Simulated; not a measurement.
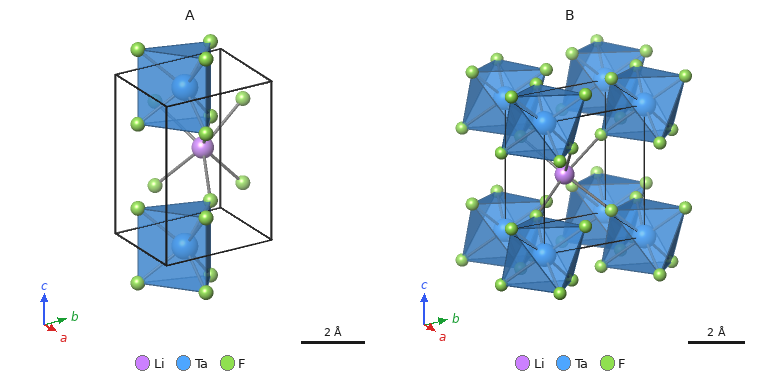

Two structures of LiTaF₆, each relaxed to rest (conventional cells in solid outline, small ones repeated, not to one scale). Method: DFT PBE, scalar-relativistic, plane waves, PAW, without spin polarisation.

**Name structures A and B.**

A: 8 atoms a cell on a primitive hexagonal lattice, P-6. B: 8 atoms a cell on a primitive hexagonal lattice, P312.

**Which has the lower energy, and by how much?**

B is lower, by 62 meV/atom at this level of theory (energies at zero smearing). Volumes: A 14.3, B 13.7 Å³/atom.

One or both may be structure types tried for this composition rather than known phases.

Time and hardware: of two timed runs behind this (PBE cell relaxation), the shorter took 9 s of wall time and the longer 2 min, on 1 to 4 threads of Arm Neoverse V1 or Arm Neoverse V2. Shared hosts; development build.
